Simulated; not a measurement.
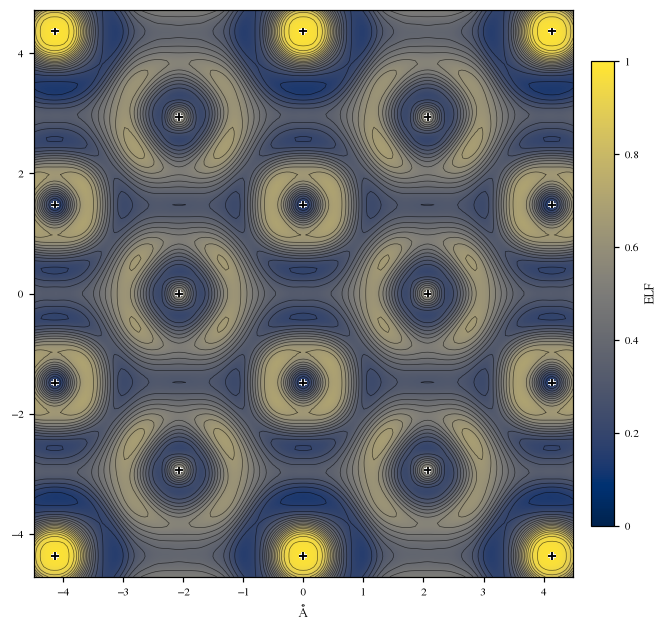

The ELF on a plane through atoms (crosses mark nuclei in the plane).

Computed with DFT PBE, scalar-relativistic, plane waves, PAW.

Candidates:
A. S, a = 3.34 Å, b = 3.34 Å, c = 4.67 Å, α = 90.00°, β = 109.38°, γ = 90.00°. Space group C2/m; a structure generated by program, which may or may not match a known phase.
B. Mo, a = 3.16 Å, b = 3.16 Å, c = 3.16 Å, α = 90.00°, β = 90.00°, γ = 90.00°. Space group Im-3m; a structure generated by program, which may or may not match a known phase; computed without spin polarisation.
C. CoSi6Ru5, a = 4.14 Å, b = 4.14 Å, c = 8.73 Å, α = 90.00°, β = 90.00°, γ = 90.00°. Space group P4/mmm; a structure generated by program, which may or may not match a known phase; spin-polarised.

**Which candidate gave the map?**

Candidate C: CoSi6Ru5 on the (010) plane of the conventional cell, which holds Co, Si and Ru. Co–Si (2.51 Å): the ELF peaks at about 0.65 in the valence shell of Si, 0.9 Å from its nucleus, and is about 0.40 at the midpoint. Si–Ru (2.53 Å): the ELF peaks at about 0.70 in the valence shell of Si, 0.9 Å from its nucleus, and is about 0.40 at the midpoint.

Cost: 3 timed runs behind this needed 38 s to 6.1 min of wall time each, on 1 to 4 threads of Intel Xeon at 2.5 GHz (Skylake/Cascade Lake). Of these: PBE single point, 38 s on one thread; PBE cell relaxation, 6.1 min on one thread. The times give a sense of scale, and aren't a controlled comparison. The hosts were shared, and the program was a development build.
